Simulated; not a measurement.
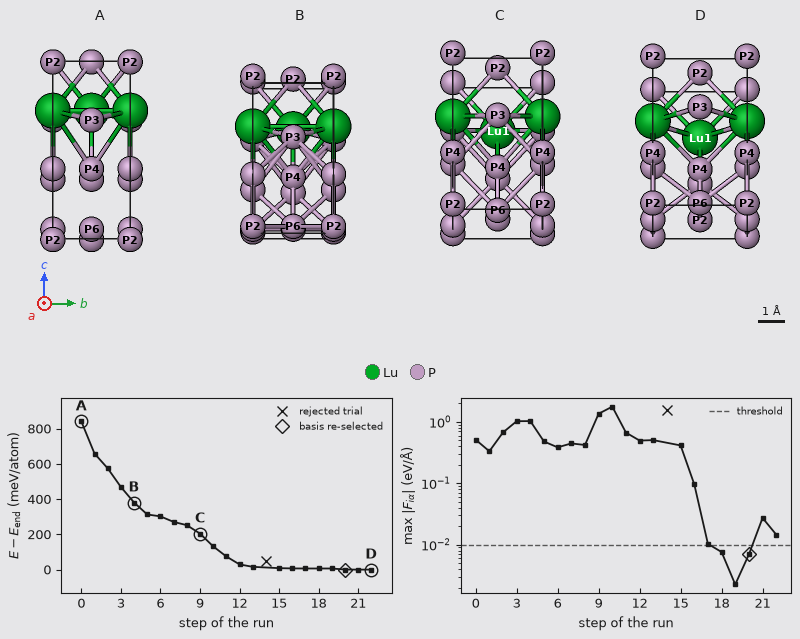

Frames of a relaxation of a crystal of LuP5 (built on the LiMg5-8 type type), marked on the history of the run. The picture is a ball-and-stick view of the conventional cell (2 times the calculation's cell), seen along the a axis. Lengths and directions refer to the drawn axes.

Computed with DFT, PBEsol, plane waves, PAW. (plane-wave cutoff 420 eV; k-point mesh 8 × 8 × 4; occupations fermi dirac; smearing width 0.03 eV; no spin polarisation; cell and atoms relaxed; force threshold 0.01 eV/Å; at most 120 steps)

**What happens along the run?**

The run was cut off at its time limit before the relaxation converged, so the last structure is only a point on the way. The energy falls by 841 meV per atom in 20 accepted moves (22 points after the start). Largest force component: 0.51 eV/Å at the start, 0.015 eV/Å at the end. The pressure goes from −14.22 to 0.00 GPa. The line search rejected the trial step at point 14 of the run, counted from 0. The SCF was repeated once at an unchanged geometry on a basis and grid sized afresh for the cell, which shifted the energy by 5.9 meV per atom at most. A P atom moves most relative to the cell: 0.88 Å roughly along +a. Largest moves by element: P 0.88 Å, Lu 0.48 Å. The drawn cell changes as follows: a 11.097 → 10.073 Å (−9.2 %), b 3.036 → 3.701 Å (+21.9 %), c 7.204 → 5.821 Å (−19.2 %), β 104.6° → 90.5°; the volume changes by −7.6 %. Near-neighbour distances that change, for instance: P–P 3.087 → 2.165 Å, P–P 3.029 → 2.156 Å, P–P 2.981 → 2.123 Å, P–P 2.982 → 2.167 Å. New near contacts form: P–P (2.98 → 2.12 Å), P–P (2.98 → 2.17 Å), P–P (3.03 → 2.16 Å), P–P (3.09 → 2.16 Å). Among the angles between lasting bonds that change: Lu–P–Lu 61.3° → 84.4°, Lu–P–Lu 61.2° → 80.9°, Lu–P–Lu 146.2° → 137.9°. The space group stays Cm (No. 8). Cost: 9.3 min on 2 threads of AMD EPYC 7R43 64-Core Processor (Zen 3), on a shared host, peak memory 0.56 GiB. Energy changes below include the shifts from bases selected anew. From step 0 to 4: P atoms move most (0.40 Å), volume −23.8 %, energy −460 meV per atom. From step 4 to 9: a P atom moves most (0.55 Å), volume +13.7 %, energy −176 meV per atom. From step 9 to 22: a P atom moves most (0.51 Å), volume +6.6 %, energy −205 meV per atom.

| step | E − E(0), meV/atom | largest force component, eV/Å | pressure, GPa | volume, Å³/atom | note |
| --- | --- | --- | --- | --- | --- |
| 0 | 0.00 | 0.5131 | -14.22 | 19.579 |  |
| 1 | -182.24 | 0.3322 | -8.08 | 17.355 |  |
| 2 | -266.02 | 0.6738 | -0.88 | 15.790 |  |
| 3 | -371.82 | 1.0262 | 4.68 | 14.887 |  |
| 4 | -460.07 | 1.0306 | 6.18 | 14.923 |  |
| 5 | -527.97 | 0.4794 | 2.16 | 15.734 |  |
| 6 | -538.67 | 0.3849 | -1.02 | 16.252 |  |
| 7 | -570.19 | 0.4459 | -0.88 | 16.550 |  |
| 8 | -588.56 | 0.4204 | 0.35 | 16.747 |  |
| 9 | -636.28 | 1.3576 | 0.40 | 16.966 |  |
| 10 | -708.83 | 1.7719 | 0.34 | 17.088 |  |
| 11 | -766.36 | 0.6693 | 2.61 | 17.145 |  |
| 12 | -811.28 | 0.4964 | 1.41 | 17.500 |  |
| 13 | -825.11 | 0.5048 | 1.17 | 18.007 |  |
| 14 | -794.74 | 1.5360 | -1.56 | 18.117 | rejected |
| 15 | -832.63 | 0.4136 | -1.22 | 18.121 |  |
| 16 | -834.18 | 0.0965 | 0.26 | 17.925 |  |
| 17 | -834.59 | 0.0103 | 0.03 | 17.953 |  |
| 18 | -834.60 | 0.0076 | -0.01 | 17.966 |  |
| 19 | -834.60 | 0.0022 | 0.00 | 17.965 |  |
| 20 | -840.48 | 0.0069 | 0.37 | 17.965 | same geometry, new basis |
| 21 | -840.96 | 0.0272 | 0.07 | 18.061 |  |
| 22 | -841.00 | 0.0146 | 0.00 | 18.085 |  |
